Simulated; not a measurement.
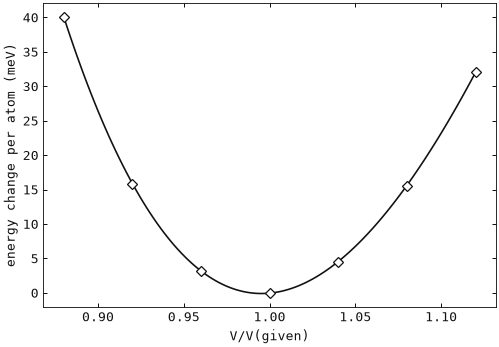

Plotted: energy change per atom against V/V(given) for La, space group Pm-3m (No. 221).

The given structure:
```xyz
1
Lattice="3.3859 0.0000 0.0000 0.0000 3.3859 0.0000 0.0000 0.0000 3.3859" Properties=species:S:1:pos:R:3 pbc="T T T"
La    0.0000    0.0000    0.0000
```

Computed with an electronic-structure code: plane-wave DFT, scalar-relativistic PAW made under PBE with cores redone for the functional, no dispersion; the given relaxed cell is scaled uniformly, energy at zero smearing counts from the unscaled cell, pressure at the given Fermi-Dirac smearing is positive in compression. Level: RPBE, no spin polarisation.

| setting | value |
| --- | --- |
| wave cutoff | 420 eV |
| smearing width | 0.1 eV |
| k mesh | 11×11×11 |

V(given) is 38.82 Å³/atom.

This calculation gives: equilibrium volume 38.63 Å³/atom and bulk modulus 20.5 GPa.

Now the level changes from RPBE to LDA, each curve being scaled from that level's own relaxed cell. How do these quantities change?

The equilibrium volume falls from 38.63 to 31.45 Å³/atom (−19 %) and the bulk modulus rises from 20.5 to 30.0 GPa (+46 %). As usual, the local density approximation binds more tightly than this gradient-corrected functional.

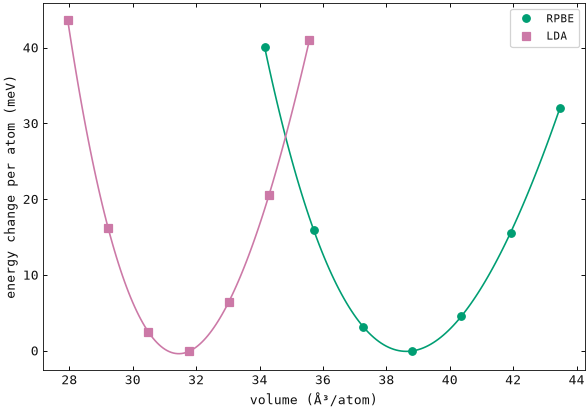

The two results together.

V0 and the bulk modulus come from third-order Birch–Murnaghan fits.

Cost: 14 timed runs behind this needed 0.57 to 1.1 s of wall time each (median 0.81 s), on 2 threads of Arm Neoverse V1 or Intel Xeon Platinum 8488C (Sapphire Rapids). The hosts were shared, so the times are rough. The program was a development build.
